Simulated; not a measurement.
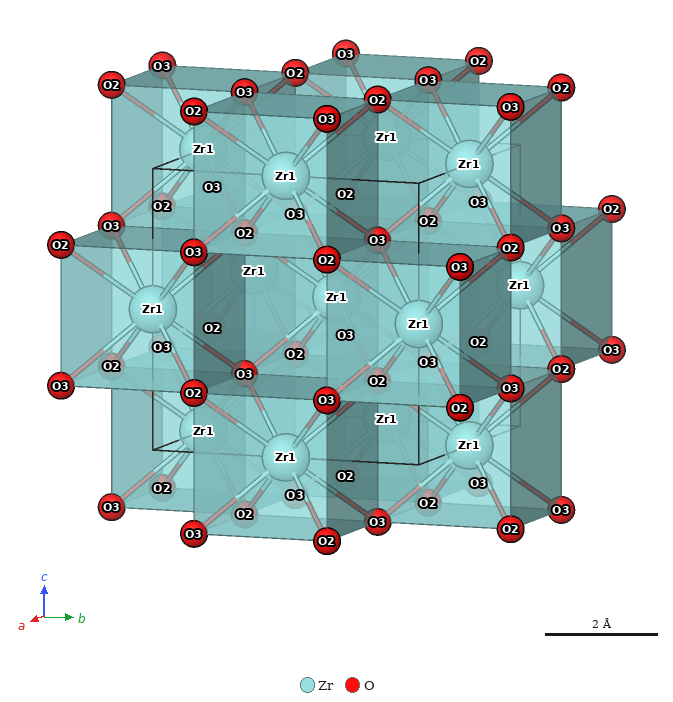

Figure 1. The input geometry of the first run (polyhedral view of the cell 4 times as large as that of the calculation, set on its symmetry axes, seen slightly off an axis; polyhedra are completed across the faces of the cell; atoms are numbered from 1 in the order of the input). An atom can appear more than once, as a periodic image.

**What a change does: band-structure calculation on ZrO2**

System: ZrO2 (Fm-3m, 3 atoms in the cell).
Method of the first run: DFT PBE, scalar-relativistic, plane waves, PAW, no spin polarisation.

The structure was made by a generator, so it may or may not be a known phase. Text and figures count atoms from 1; the logs count them from 0 in places.

**The input, the first run**
```yaml
crystal:
  lattice:
    - [0.0, 2.558001515, 2.558001515]
    - [2.558001515, 0.0, 2.558001515]
    - [2.558001515, 2.558001515, 0.0]
  atoms:
    - { symbol: Zr, position: [0.5, 0.5, 0.5] }
    - { symbol: O, position: [0.25, 0.25, 0.25] }
    - { symbol: O, position: [0.75, 0.75, 0.75] }
basis:
  ecutwfc: 420
kpoints:
  mp_grid: { grid: [8, 8, 8] }
  band_path:
    path:
      - [[0.0, 0.0, 0.0], [0.5, 0.0, 0.5], [0.625, 0.25, 0.625]]
      - [[0.375, 0.375, 0.75], [0.0, 0.0, 0.0], [0.5, 0.5, 0.5], [0.5, 0.25, 0.75], [0.5, 0.0, 0.5]]
    npoints: 14
hamiltonian:
  xc: pbe
scf:
  occupations: { method: gaussian, width: 0.02 }
  n_extra_bands: 7
output:
  forces: true
  stress: true
  eigenvalues: true
  populations: true
  dos: { projected: true, de: 0.02, nscf_kmesh: { grid: [12, 12, 12] } }
  bader: true
  write_density: true
  write_potential: true
  elf: true
  volumetric_format: npy
```

Command:
```bash
dft run input.yaml --threads 1 --pin off --max-ram 2560MiB --backend cpu --events-out ev --progress --plain --runs-dir out
```

Hardware: 1 thread of Intel Xeon @ 2.70GHz, 189 GiB of memory available, shared host.

**Output, shortened to warnings, some set-up lines, iterations and results (the first run)**
```
Basis set: ecut = 420 eV, 645 PW (Γ), exchange–correlation on 50×50×50 points (8 copies of the dense FFT grid, shifted against one another)
Symmetry: 48 space group operations
k-points: 29 of 512
Initial density: superposition of atomic densities (neutral atoms: chi_scale 0, normalization atom), corrected by the library's trained network
[...]
SCF iter   1: F=—  HF=-5323.820741 eV  |F-HF|=—  |Δ(HF+E_count)|=         —  Δρ=2.18e-3  dr2=1.14e-3  ethr=1.77e-3  ⟨swp⟩=5.9  Hψ=2455  notcnv=0  defer=3
SCF iter   2: F=—  HF=-5323.820548 eV  |F-HF|=—  |Δ(HF+E_count)|=   1.93e-4  Δρ=1.50e-3  dr2=6.11e-4  ethr=4.75e-6  ⟨swp⟩=2.1  Hψ=1289  notcnv=0  defer=36
SCF iter   3: F=—  HF=-5323.820424 eV  |F-HF|=—  |Δ(HF+E_count)|=   1.25e-4  Δρ=5.71e-4  dr2=1.81e-5  ethr=2.55e-6  ⟨swp⟩=2.2  Hψ=774  notcnv=0  defer=36
SCF iter   4: F=—  HF=-5323.820341 eV  |F-HF|=—  |Δ(HF+E_count)|=   8.31e-5  Δρ=1.91e-4  dr2=2.31e-6  ethr=7.55e-8  ⟨swp⟩=2.0  Hψ=900  notcnv=0  defer=36
SCF iter   5: F=-5323.820350 eV  HF=-5323.820350 eV  |F-HF|=4.63e-8  |Δ(HF+E_count)|=   9.24e-6  Δρ=1.53e-5  dr2=3.09e-8  ethr=9.61e-9  ⟨swp⟩=2.0  Hψ=857  notcnv=0  defer=36
SCF iter   6: F=-5323.820350 eV  HF=-5323.820350 eV  |F-HF|=1.22e-10  |Δ(HF+E_count)|=   5.84e-8  Δρ=1.77e-6  dr2=7.46e-10  ethr=1.29e-10  ⟨swp⟩=8.9  Hψ=3166  notcnv=0
SCF 1 converged in 6 iterations: F = -5323.820350 eV  dr2 = 7.46e-10
NSCF: frozen V_eff on 86 k-points
NSCF: frozen V_eff on 72 k-points
SCF converged after 6 iterations
Free energy (F): -5323.820350 eV
Harris-Foulkes:  -5323.820350 eV  (|F-HF|=1.22e-10)
Internal energy: -5323.820350 eV  (E = F + TS)
E sigma→0 (E₀):  -5323.820350 eV
Fermi energy:    13.563613 eV
--- Per-component energies (eV) ---
  E_band       = -66.691589
  E_kinetic    = 686.581968
  E_local      = -1151.751461  (includes V_loc(G=0)·N_el)
  E_nonlocal   = 171.102482
  E_hartree    = 379.874123
  E_xc         = -311.766727
  E_vxc        = -382.576478  (∫ρ·V_xc dr)
  E_paw        = -3268.711398  (= ΣΔE_a)
  E_vpaw       = -149.801077  (= ΣTr[D̂ρ^β])
  E_aug_tail   = 0.004986  (compensation charges beyond the density's cutoff)
  E_ewald      = -1829.154323
  E_smearing   = -0.000000  (= −TS)
  E_closure    = 0.000000  (closes the sum)
  Σ components = -5323.820350   (vs F -5323.820350, Δ=0.00e0)
--- Forces (eV/Å), atoms counted from 1 ---
  atom   1  Zr     0.00000000    -0.00000000     0.00000000
  atom   2  O      0.00000000    -0.00000000    -0.00000000
  atom   3  O     -0.00000000    -0.00000000    -0.00000000
  max |Σ_I F_I| component: 5.78e-18 eV/Å
--- Stress (GPa, compression-positive) ---
       -0.020784      -0.000000       0.000000
       -0.000000      -0.020784       0.000000
       -0.000000      -0.000000      -0.020784
  P = ⅓ Tr σ = -0.0208 GPa (-0.208 kbar)
--- Löwdin populations: 3 sites ---
  site symbol       q [e]
     0     Zr     10.5105
     1      O      6.6937
     2      O      6.6937
  spilling = 0.004253 (of n_electrons = 24.000000)
--- Bader charges: 3 sites ---
  site symbol  charge [e]  shift [e]
     0     Zr      2.6322     0.0008
     1      O     -1.3161     0.0004
     2      O     -1.3161     0.0004
  estimated error of the sums over rays = 2.4e-4 e
```

For the second run the input was changed thus:
```diff
-  mp_grid: { grid: [8, 8, 8] }
+  mp_grid: { grid: [6, 6, 6] }
-    npoints: 14
+    npoints: 4
-  xc: pbe
+  xc: hse06
-  n_extra_bands: 7
-  dos: { projected: true, de: 0.02, nscf_kmesh: { grid: [12, 12, 12] } }
-  bader: true
+  dos: { projected: true, de: 0.02 }
+  bader: false
```

How does the second run compare with the first run?

The total energies belong to different methods, so their difference says nothing on which is more stable or more accurate. The gap on the mesh goes from 3.32 to 4.93 eV. The pressure goes from −0.02 to −6.77 GPa. The functional changes from PBE to HSE06. The SCF takes 14 iterations against 6. The irreducible k-points go from 29 to 16. On the same kind of shared host the second run took about 16 times as long.

**Output, shortened to warnings, some set-up lines, iterations and results (the second run)**
```
Warning: output.stress: scf.convergence.dr2_threshold = 1e-7 eV (the SCF's general default) is looser than the 3e-10 eV advised for a printed stress (1e-10 eV for each atom of the cell: 3). What an SCF threshold leaves in a stress goes as its square root, and in the free energy as the threshold itself, and one threshold admits the most on a small cell: of the crystals measured, under no hybrid …
Warning: output.stress: scf.exx.energy_threshold = 1e-6 eV is looser than the 3e-8 eV advised for a stress under a hybrid functional (1e-8 eV for each atom of the cell: 3). Every SCF of the exchange loop can meet its threshold on dr2 while the loop round them stops early: no threshold on dr2 bounds what that leaves in the stress. Set scf.exx.energy_threshold to 3e-8 eV or tighter. The threshold …
Basis set: ecut = 420 eV, 645 PW (Γ), exchange–correlation on 50×50×50 points (8 copies of the dense FFT grid, shifted against one another)
Symmetry: 48 space group operations
k-points: 16 of 216
Initial density: superposition of atomic densities (neutral atoms: chi_scale 0, normalization atom), corrected by the library's trained network
[...]
SCF iter   1: F=—  HF=-5323.821767 eV  |F-HF|=—  |Δ(HF+E_count)|=         —  Δρ=2.84e-3  dr2=2.15e-3  ethr=1.77e-3  ⟨swp⟩=5.3  Hψ=1091  notcnv=0
SCF iter   2: F=—  HF=-5323.821930 eV  |F-HF|=—  |Δ(HF+E_count)|=   1.63e-4  Δρ=2.00e-3  dr2=1.13e-3  ethr=8.98e-6  ⟨swp⟩=4.2  Hψ=824  notcnv=0  defer=3
SCF iter   3: F=-5323.821707 eV  HF=-5323.821684 eV  |F-HF|=2.29e-5  |Δ(HF+E_count)|=   2.46e-4  Δρ=6.12e-4  dr2=3.29e-5  ethr=1.29e-7  ⟨swp⟩=2.7  Hψ=1065  notcnv=0
SCF 1 stopped early in 3 iterations: F = -5323.821707 eV  dr2 = 3.29e-5
SCF iter   1: F=—  HF=-5326.019623 eV  |F-HF|=—  |Δ(HF+E_count)|=         —  Δρ=1.47e-2  dr2=1.17e-1  ethr=1.37e-6  ⟨swp⟩=6.0  Hψ=1238  notcnv=0
[... 7 lines ...]
SCF iter   1: F=—  HF=-5325.993023 eV  |F-HF|=—  |Δ(HF+E_count)|=         —  Δρ=1.59e-4  dr2=8.10e-6  ethr=4.74e-7  ⟨swp⟩=3.4  Hψ=612  notcnv=0
SCF iter   2: F=—  HF=-5325.993021 eV  |F-HF|=—  |Δ(HF+E_count)|=   2.31e-6  Δρ=2.17e-5  dr2=1.66e-7  ethr=3.29e-8  ⟨swp⟩=3.2  Hψ=542  notcnv=0
SCF iter   3: F=—  HF=-5325.993022 eV  |F-HF|=—  |Δ(HF+E_count)|=   8.86e-7  Δρ=1.96e-5  dr2=1.30e-7  ethr=2.62e-10  ⟨swp⟩=4.6  Hψ=758  notcnv=0
SCF iter   4: F=-5325.993022 eV  HF=-5325.993022 eV  |F-HF|=1.13e-9  |Δ(HF+E_count)|=   3.72e-8  Δρ=2.53e-6  dr2=2.47e-9  ethr=2.62e-10  ⟨swp⟩=4.0  Hψ=599  notcnv=0
SCF 3 converged in 4 iterations: F = -5325.993022 eV  dr2 = 2.47e-9
  Residual-converged pass: ⟨swp⟩=3.0  Hψ=558  notcnv=0  max |occ|·‖R‖ = 2.3e-6 eV (tolerance 2.4e-6 eV)  dr2=2.55e-9  dr2_onsite=1.53e-10  max |Δocc| = 0.0e0
hybrid outer 2: dexx = +1.004e-6 eV, tail = 9.66e-9 eV, Δε = 1.29e-3 eV (about 2.71e-5 eV left of the loop's levels)
NSCF: frozen V_eff on 26 k-points
hybrid SCF converged: 2 outer / 11 inner (+3 warm-up), last move |dexx| = 1.00e-6 eV, tail = 9.66e-9 eV
Stability not checked: this state was not tested for a lower state beside it, because the functional holds exact exchange (a hybrid, or Hartree-Fock), whose exchange loop this test does not read (fock_operator; see scf.lower_state_search)
Free energy (F): -5325.993022 eV
Frozen-core exchange: fock
Harris-Foulkes:  -5325.993022 eV  (|F-HF|=1.13e-9)
Internal energy: -5325.993022 eV  (E = F + TS)
E sigma→0 (E₀):  -5325.993022 eV
Fermi energy:    13.375200 eV
--- Per-component energies (eV) ---
  E_band       = -114.112908
  E_kinetic    = 687.600686
  E_local      = -1147.731312  (includes V_loc(G=0)·N_el)
  E_nonlocal   = 167.301592
  E_hartree    = 378.807531
  E_xc         = -249.976334
  E_vxc        = -304.275427  (∫ρ·V_xc dr)
  E_exx        = -70.805393  (= α·E_x^exact, valence–valence)
  E_paw        = -3261.592995  (= ΣΔE_a)
  E_vpaw       = -133.018317  (= ΣTr[D̂ρ^β])
  E_aug_tail   = 0.004944  (compensation charges beyond the density's cutoff)
  E_ewald      = -1829.154323
  E_core_change = -0.447419  (= ΣΔE_core)
  E_smearing   = -0.000000  (= −TS)
  E_closure    = 0.000001  (closes the sum)
  Σ components = -5325.993022   (vs F -5325.993022, Δ=0.00e0)
--- Forces (eV/Å), atoms counted from 1 ---
  atom   1  Zr     0.00000000    -0.00000000     0.00000000
  atom   2  O      0.00000000     0.00000000    -0.00000000
  atom   3  O      0.00000000     0.00000000     0.00000000
  max |Σ_I F_I| component: 2.31e-18 eV/Å
--- Stress (GPa, compression-positive) ---
       -6.769155       0.000000      -0.000000
       -0.000000      -6.769155      -0.000000
       -0.000000      -0.000000      -6.769155
  P = ⅓ Tr σ = -6.7692 GPa (-67.692 kbar)
--- Löwdin populations: 3 sites ---
  site symbol       q [e]
     0     Zr     10.3549
     1      O      6.7640
     2      O      6.7640
  spilling = 0.004880 (of n_electrons = 24.000000)
```

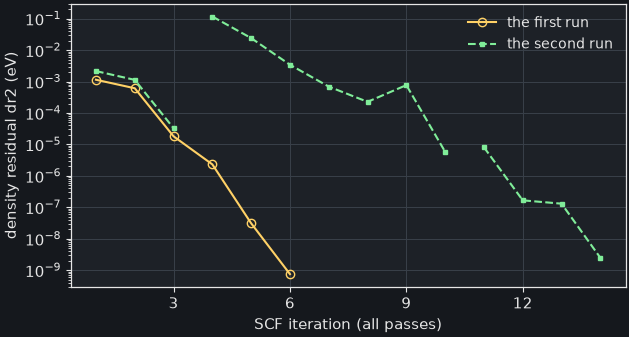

Figure 2. Convergence of the two runs: density residual dr2 against the SCF iteration. A break in a curve parts two SCF passes. The first run takes 6 iterations in all, and the second run takes 14.

**The two runs side by side**

| quantity | the first run | the second run |
| --- | --- | --- |
| outcome | converged | converged |
| free energy per atom (eV) | −1774.6068 | −1775.3310 |
| gap on the mesh (eV) | 3.32 | 4.93 |
| pressure (GPa) | −0.02 | −6.77 |
| largest force (eV/Å) | 0.000 | 0.000 |
| SCF iterations | 6 | 14 |
| irreducible k-points | 29 | 16 |
| plane waves at Γ | 645 | 645 |
| wall time (shared host) | 20 s | 5.3 min |

For the second run: Warnings: the exchange loop's threshold is looser than advised for the stress; the SCF threshold is looser than advised for the printed stress. The cell is under a tension of 6.8 GPa at this level, so it is not at its volume of zero pressure.
